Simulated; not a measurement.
## Run report: B, geometry relaxation

B (1 atom in the cell), computed with DFT, PBEsol, PAW with the program's default frozen-core files, scalar-relativistic, no spin polarisation.

The structure was built on a prototype by a generator; it need not be a known phase. Its volume is 0.50 times that of the source entry. It belongs to a series of runs on one base structure; here: fcc relaxed under pressure, PAW files.

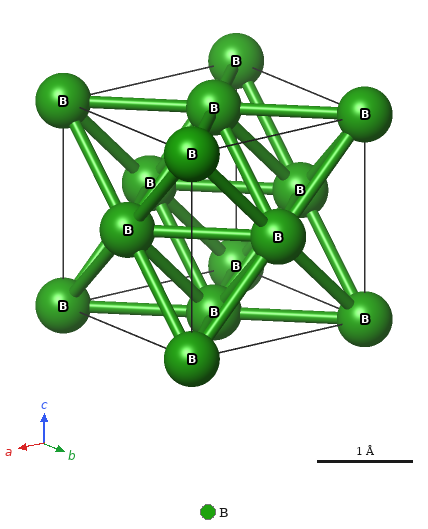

**Figure 1.** The input geometry (ball-and-stick view of the cell 4 times as large as that of the calculation, set on its symmetry axes, seen at an oblique angle). An atom can appear more than once, as a periodic image.

**Input**
```yaml
crystal:
  lattice:
    - [0.0, 1.1335543714, 1.1335543714]
    - [1.1335543714, 0.0, 1.1335543714]
    - [1.1335543714, 1.1335543714, 0.0]
  atoms:
    - { symbol: B, position: [0.0, 0.0, 0.0] }
kpoints:
  mp_grid: { grid: [28, 28, 28] }
scf:
  occupations: { method: fermi_dirac, width: 0.1 }
hamiltonian:
  xc: pbesol
  pseudopotentials: { kind: paw }
output:
  forces: true
  stress: true
  eigenvalues: true
  write_density: true
  write_potential: true
  elf: true
  volumetric_format: npy
relax:
  f_tol: 0.005
  max_steps: 40
  cell: { p_target: 650.0, stress_tol: 0.325 }
```

Run on 1 thread of AMD EPYC 7571, 32 GiB of memory available, shared host.

Launched with:
```bash
dft run input.yaml --threads 1 --pin off --max-ram 3584MiB --backend cpu --events-out ev --progress --plain --runs-dir out
```

**The program's output**
```
Engine: dft, x86_64-unknown-linux-gnu
Pseudopotentials: kind: paw
Pseudopotential: B, paw, valence charge 3, recommended cutoff 420 eV (normal), B.paw
Functional definition: PBEsol
  exchange = pbesol_x
  correlation = pbesol_c
Crystal: 1 atoms, lattice volume = 2.913 Å³
Basis set: ecut = 420 eV, 59 PW (Γ), exchange–correlation on 24×24×24 points (8 copies of the dense FFT grid, shifted against one another)
Bands: 6, of which v1, the nominal top of the filled ones, is band 2 counted from 1 (1 counted from 0)
Symmetry: 48 space group operations
Space group: Fm-3m (ITA 225), of the structure as read, at distance tolerance 1.4e-5 Å
k-points: 624 of 21952
Non-local potential: B, projectors of the file, l = 0: 2, l = 1: 2, l = 2: 1
PAW form: soft (Blöchl's): semilocal exchange-correlation on the pseudo side does not see the compensation charge
PAW frozen core: B, regenerated for the run's functional, and the local potential with it (the file was generated under x = pbe(κ = 0.804, μ = 0.2195149727645171), c = pbe(β = 0.06672455060314922))
PAW one-centre angular grid: B, 110 points (default); XC on 64 Gauss nodes
Initial density: superposition of atomic densities (neutral atoms: chi_scale 0, normalization atom), corrected by the library's trained network
Initial wavefunctions: pseudopotential atomic-orbital guess
Functional: x = pbesol(κ = 0.804, μ = 0.12345679012345678), c = pbesol(β = 0.046)
SCF iter   1: F=—  HF=-147.882281 eV  |F-HF|=—  |Δ(HF+E_count)|=         —  Δρ=5.09e-2  dr2=2.44e-2  ethr=1.77e-3  ⟨swp⟩=4.0  Hψ=26372  notcnv=0
preconditioner: auto → none  [metal: Δε(μ)=0.008 eV  Ē_g=39.962 eV  σ=0.100 eV  W_gap=0.02  n_scr=0 (ndim 8)  ℏωp=37.7 eV  f_vac=0.000  D(μ)=0.12/eV (n_scr^D=0)]
SCF iter   2: F=—  HF=-147.874004 eV  |F-HF|=—  |Δ(HF+E_count)|=   8.28e-3  Δρ=2.41e-2  dr2=5.43e-3  ethr=8.15e-4  ⟨swp⟩=1.0  Hψ=8736  notcnv=0
SCF iter   3: F=—  HF=-147.871590 eV  |F-HF|=—  |Δ(HF+E_count)|=   2.41e-3  Δρ=2.17e-4  dr2=4.09e-7  ethr=1.81e-4  ⟨swp⟩=1.0  Hψ=3491  notcnv=0
SCF iter   4: F=—  HF=-147.871589 eV  |F-HF|=—  |Δ(HF+E_count)|=   1.69e-6  Δρ=1.66e-5  dr2=1.42e-9  ethr=1.36e-8  ⟨swp⟩=2.0  Hψ=4417  notcnv=0
iter 5 did not close the SCF: its close was put off for the readings that it lacked (scf_convergence_deferred on its scf_iter line)
SCF iter   5: F=-147.871589 eV  HF=-147.871589 eV  |F-HF|=3.24e-12  |Δ(HF+E_count)|=  1.94e-10  Δρ=2.00e-6  dr2=2.84e-11  ethr=4.73e-11  ⟨swp⟩=1.4  Hψ=3729  notcnv=0
SCF iter   6: F=-147.871589 eV  HF=-147.871589 eV  |F-HF|=0.00e0  |Δ(HF+E_count)|=  1.25e-12  Δρ=4.43e-8  dr2=2.03e-14  ethr=1.00e-12  ⟨swp⟩=4.3  Hψ=15863  notcnv=0
SCF 1 converged in 6 iterations: F = -147.871589 eV  dr2 = 2.03e-14
  greatest PAW one-centre occupation: 0.692 electrons in one spin orbital (limit 2), on the B atom at site 0 (counted from 0), in its partial waves of l = 0
relax step   1: F+E_penalty+E_count = -147.87158868 eV  Δ(F+E_penalty+E_count) = +0.000e0 eV  max|allowed force component| = 0.000e0 eV/Å  Δτ_max = 0.0000 Å  P = +652.421 GPa  Ω = 2.913 Å³  (6 SCF iters, accepted)
Crystal: 1 atoms, lattice volume = 2.915 Å³
Initial density: handed on by an earlier stage of this run
Initial wavefunctions: those handed on with the density
iter 1 solved again at ethr=2.12e-9 eV; its pass at ethr=3.10e-3 eV (dr2=6.36e-8 eV) is discarded
SCF iter   1: F=—  HF=-147.879649 eV  |F-HF|=—  |Δ(HF+E_count)|=         —  Δρ=9.07e-5  dr2=6.38e-8  ethr=2.12e-9  ⟨swp⟩=1.0  Hψ=29909  notcnv=0
preconditioner: auto → none  [metal: Δε(μ)=0.037 eV  Ē_g=39.944 eV  σ=0.100 eV  W_gap=0.09  n_scr=0 (ndim 8)  ℏωp=37.7 eV  f_vac=0.000  D(μ)=0.12/eV (n_scr^D=0)]
SCF iter   2: F=-147.879649 eV  HF=-147.879649 eV  |F-HF|=9.48e-9  |Δ(HF+E_count)|=   2.32e-7  Δρ=4.45e-5  dr2=1.52e-8  ethr=2.12e-9  ⟨swp⟩=4.1  Hψ=12221  notcnv=0
SCF 2 converged in 2 iterations: F = -147.879649 eV  dr2 = 1.52e-8
relax step   2: F+E_penalty+E_count = -147.87964888 eV  Δ(F+E_penalty+E_count) = -8.060e-3 eV  max|allowed force component| = 0.000e0 eV/Å  Δτ_max = 0.0000 Å  P = +651.023 GPa  Ω = 2.915 Å³  energy of the carried Pulay correction = -1.517e-5 eV  (2 SCF iters, dr2 threshold 1.00e-7 eV, accepted)
Crystal: 1 atoms, lattice volume = 2.917 Å³
iter 1 solved again at ethr=3.16e-9 eV; its pass at ethr=3.10e-3 eV (dr2=9.49e-8 eV) is discarded
SCF iter   1: F=—  HF=-147.885545 eV  |F-HF|=—  |Δ(HF+E_count)|=         —  Δρ=1.11e-4  dr2=9.50e-8  ethr=3.16e-9  ⟨swp⟩=1.0  Hψ=29902  notcnv=0
preconditioner: auto → none  [metal: Δε(μ)=0.038 eV  Ē_g=39.930 eV  σ=0.100 eV  W_gap=0.09  n_scr=0 (ndim 8)  ℏωp=37.7 eV  f_vac=0.000  D(μ)=0.12/eV (n_scr^D=0)]
SCF iter   2: F=-147.885545 eV  HF=-147.885545 eV  |F-HF|=1.42e-8  |Δ(HF+E_count)|=   2.19e-7  Δρ=5.44e-5  dr2=2.27e-8  ethr=3.16e-9  ⟨swp⟩=4.1  Hψ=12221  notcnv=0
SCF 3 converged in 2 iterations: F = -147.885545 eV  dr2 = 2.27e-8
relax step   3: F+E_penalty+E_count = -147.88554475 eV  Δ(F+E_penalty+E_count) = -5.896e-3 eV  max|allowed force component| = 0.000e0 eV/Å  Δτ_max = 0.0000 Å  P = +649.999 GPa  Ω = 2.917 Å³  energy of the carried Pulay correction = -2.628e-5 eV  (2 SCF iters, dr2 threshold 1.00e-7 eV, accepted)
Initial wavefunctions: pseudopotential atomic-orbital guess (no wavefunctions were taken with the density)
iter 1 solved again at ethr=4.49e-9 eV; its pass at ethr=3.10e-3 eV (dr2=1.35e-7 eV) is discarded
SCF iter   1: F=—  HF=-147.885590 eV  |F-HF|=—  |Δ(HF+E_count)|=         —  Δρ=6.21e-5  dr2=2.64e-8  ethr=4.49e-9  ⟨swp⟩=2.4  Hψ=36315  notcnv=0
SCF iter   2: F=—  HF=-147.885590 eV  |F-HF|=—  |Δ(HF+E_count)|=   2.51e-7  Δρ=3.06e-5  dr2=6.32e-9  ethr=8.81e-10  ⟨swp⟩=1.0  Hψ=3744  notcnv=0
SCF iter   3: F=-147.885590 eV  HF=-147.885590 eV  |F-HF|=1.99e-13  |Δ(HF+E_count)|=   3.70e-9  Δρ=2.79e-7  dr2=5.87e-13  ethr=1.41e-11  ⟨swp⟩=4.0  Hψ=12290  notcnv=0
SCF 4 converged in 3 iterations: F = -147.885590 eV  dr2 = 5.87e-13
relax step   4: F+E_penalty+E_count = -147.88558977 eV  Δ(F+E_penalty+E_count) = -4.502e-5 eV  max|allowed force component| = 0.000e0 eV/Å  Δτ_max = 0.0000 Å  P = +650.013 GPa  Ω = 2.917 Å³  stress off target by 1.27e-2 GPa  SCF on the basis re-selected at this cell (its energy is not comparable with the rows above)  (3 SCF iters)
```

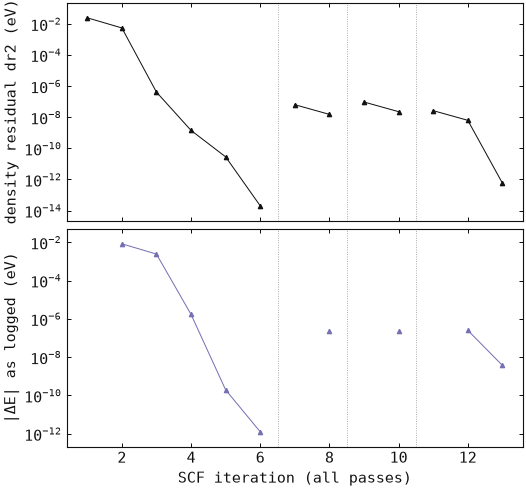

**Figure 2.** Convergence of the self-consistent field: density residual dr2 and size of the energy change against the SCF iteration. The dotted lines part the SCF passes of the relaxation: geometry steps, rejected trials and re-solves on a re-selected basis. The passes take 6, 2, 2 and 3 iterations.

```
basis re-selected at this cell: Δ(F+E_penalty+E_count) = -4.502e-5 eV, ΔP = +0.013 GPa vs the last step (what re-selecting the basis moved, of the pressure what is left beyond the Pulay correction that the steps carried, after the strain that the cell walked since its last selection, with what the two solves' SCF thresholds leave and, on support functions, any second-order correction that the steps lacked; it is no measure of the basis error at this ecutwfc). This SCF's stress stands 1.27e-2 GPa from its target on what of the cell is left free (relax.cell.stress_tol is 3.25e-1 GPa) and its largest allowed force component is 0.00e0 eV/Å (relax.f_tol is 5.00e-3 eV/Å): within both
SCF converged after 3 iterations
Free energy (F): -147.885590 eV
Harris-Foulkes:  -147.885590 eV  (|F-HF|=1.99e-13)
Internal energy: -147.881592 eV  (E = F + TS)
E sigma→0 (E₀):  -147.883591 eV
Entropy (-TS):   -0.003998 eV (-3.998 meV/atom)
Fermi energy:    28.955638 eV
--- Per-component energies (eV) ---
  E_band       = 47.908365
  E_kinetic    = 73.691529
  E_local      = 10.507319  (includes V_loc(G=0)·N_el)
  E_nonlocal   = 14.295304
  E_hartree    = 0.113841
  E_xc         = -39.083233
  E_vxc        = -47.202145  (∫ρ·V_xc dr)
  E_paw        = -76.428269  (= ΣΔE_a)
  E_vpaw       = -3.611318  (= ΣTr[D̂ρ^β])
  E_aug_tail   = -0.000006  (compensation charges beyond the density's cutoff)
  E_ewald      = -130.992788
  E_core_change = 0.014711  (= ΣΔE_core)
  E_smearing   = -0.003998  (= −TS)
  E_closure    = 0.000000  (closes the sum)
  Σ components = -147.885590   (vs F -147.885590, Δ=0.00e0)
--- Forces (eV/Å), atoms counted from 1 ---
  atom   1  B      0.00000000     0.00000000    -0.00000000
  max |Σ_I F_I| component: 3.08e-33 eV/Å
--- Stress (GPa, compression-positive) ---
      650.012695       0.000000       0.000000
        0.000000     650.012695       0.000000
       -0.000000      -0.000000     650.012695
  P = ⅓ Tr σ = 650.0127 GPa (6500.127 kbar)
--- Band table (eV; the first three rows and the last of 624) ---
  k-point 0: bands = ["0.2400", "58.5124", "58.5124", "58.5124", "77.9434", "77.9434"]
  k-point 1: bands = ["0.3125", "57.8978", "58.3739", "58.3739", "76.5801", "78.2143"]
  k-point 2: bands = ["0.5300", "56.1264", "57.9874", "57.9874", "75.0576", "78.9695"]
  k-point 623: bands = ["23.2083", "23.2083", "27.4799", "44.0415", "70.4713", "81.0784"]
--- Relaxed structure (3 steps of the walk, 3 accepted, 1 SCFs on fresh bases) ---
  F+E_penalty+E_count = -147.88558977 eV   max|allowed force component| = 0.000e0 eV/Å   (the final SCF, on the basis selected at the relaxed cell)
  cell:  # Å, volume = 2.9166 Å³
    - [-4.974705263561881e-34, 1.1340004014177303, 1.1340004014177303]
    - [1.1340004014177303, -5.1879246889618575e-34, 1.1340004014177303]
    - [1.1340004014177303, 1.1340004014177303, -7.680377668724944e-35]
  atoms:
    - { symbol: B, position: [0.0, 0.0, 0.0] }
```

**File rho_z.tsv**
```
# z_ang	rho[e/angstrom^3]
# format = dft-planar-average/11
# lattice	-0.000000000	1.134000401	1.134000401
# lattice	1.134000401	-0.000000000	1.134000401
# lattice	1.134000401	1.134000401	-0.000000000
# sites	1
# site	5	0.000000000	0.000000000	0.000000000
0.000000	1.029003e0
0.133643	1.033521e0
0.267286	1.041194e0
0.400930	1.040795e0
0.534573	1.028191e0
0.668216	1.011520e0
0.801859	1.003900e0
0.935503	1.011520e0
1.069146	1.028191e0
1.202789	1.040795e0
1.336432	1.041194e0
1.470076	1.033521e0
```

**File v_z.tsv**
```
# z_ang	v_es[eV]	v_tot[eV]
# format = dft-planar-average/11
# xc	pbesol
# density_cutoff_ev	1680
# datasets	B=:simpson_from_first_knot:soft:shift=-132863
# lattice	-0.000000000	1.134000401	1.134000401
# lattice	1.134000401	-0.000000000	1.134000401
# lattice	1.134000401	1.134000401	-0.000000000
# sites	1
# site	5	0.000000000	0.000000000	0.000000000
0.000000	-5.437959e0	-2.212976e1
0.133643	-4.434902e0	-2.105107e1
0.267286	-1.568994e0	-1.799587e1
0.400930	2.640546e0	-1.356718e1
0.534573	7.356013e0	-8.672343e0
0.668216	1.131135e1	-4.604895e0
0.801859	1.289384e1	-2.984179e0
0.935503	1.131135e1	-4.604895e0
1.069146	7.356013e0	-8.672343e0
1.202789	2.640546e0	-1.356718e1
1.336432	-1.568994e0	-1.799587e1
1.470076	-4.434902e0	-2.105107e1
```

**Trajectory as extended XYZ (Å, eV, eV/Å), 4 frames, from step=1 to step=4**
```
1
Lattice="0.0000 1.1336 1.1336 1.1336 0.0000 1.1336 1.1336 1.1336 0.0000" Properties=species:S:1:pos:R:3:forces:R:3 step=1 energy=-147.87159 pressure_GPa=652.42
B     0.0000    0.0000    0.0000    0.0000   0.0000   0.0000
1
Lattice="0.0000 1.1338 1.1338 1.1338 0.0000 1.1338 1.1338 1.1338 0.0000" Properties=species:S:1:pos:R:3:forces:R:3 step=2 energy=-147.87965 pressure_GPa=651.02
B     0.0000    0.0000    0.0000    0.0000   0.0000   0.0000
1
Lattice="0.0000 1.1340 1.1340 1.1340 0.0000 1.1340 1.1340 1.1340 0.0000" Properties=species:S:1:pos:R:3:forces:R:3 step=3 energy=-147.88555 pressure_GPa=650.00
B     0.0000    0.0000    0.0000    0.0000   0.0000   0.0000
1
Lattice="0.0000 1.1340 1.1340 1.1340 0.0000 1.1340 1.1340 1.1340 0.0000" Properties=species:S:1:pos:R:3:forces:R:3 step=4 energy=-147.88559 pressure_GPa=650.01
B     0.0000    0.0000    0.0000    0.0000   0.0000   0.0000
```

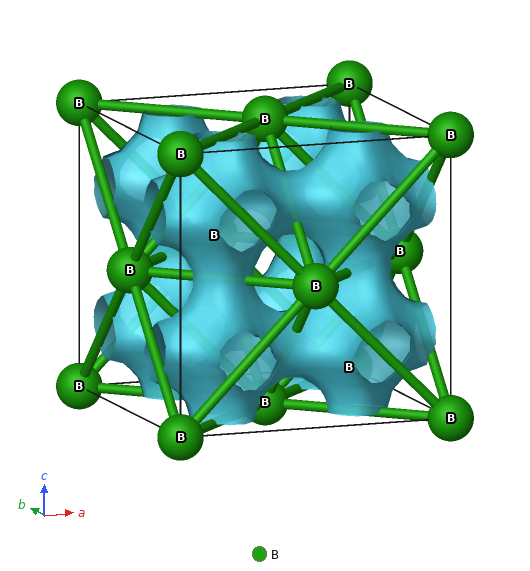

**Figure 3.** Isosurface of the electron localisation function at 0.55 (cyan), seen slightly off an axis. Only the valence region is drawn (cores and ρ < 0.01 e/Å³ removed). Sticks mark near contacts. The outline is the cell set on symmetry axes. The ELF exceeds this value in one network that runs through the whole crystal, counted in one cell of 4 atoms.  Values along some short contacts: B–B (1.60 Å): the ELF peaks at about 0.65 between the atoms. The fields are those of the smooth PAW valence density.

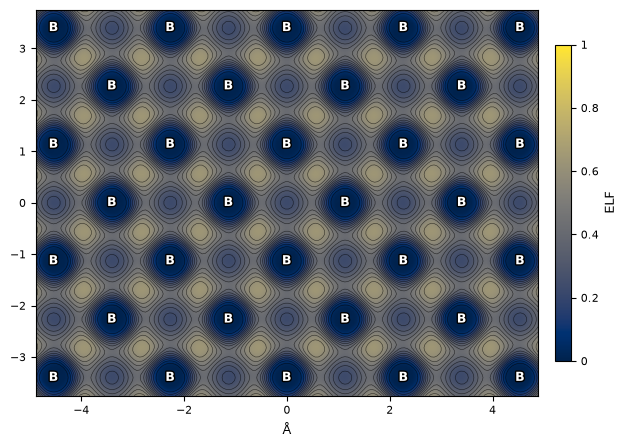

**Figure 4.** Electron localisation function on the (001) plane of the conventional cell. The section cuts through B sites. B–B (1.60 Å): the ELF peaks at about 0.65 between the atoms.

**Summary**

- outcome: converged
- space group (tolerance 0.01 Å): Fm-3m (225)
- electrons treated: 3
- free energy: −147.8856 eV
- Fermi energy: 28.956 eV
- pressure: 650.01 GPa
- final volume: 2.92 Å³
- largest force (length of the vector) at the end: under 0.001 eV/Å
- final cell: a = 1.604 Å, b = 1.604 Å, c = 1.604 Å, α = 60.00°, β = 60.00°, γ = 60.00°
- wall time: 18 s
- peak memory: 0.35 GiB

**Notes**

The cell was relaxed to the target pressure of the input; what is minimised is then the enthalpy E + pV.
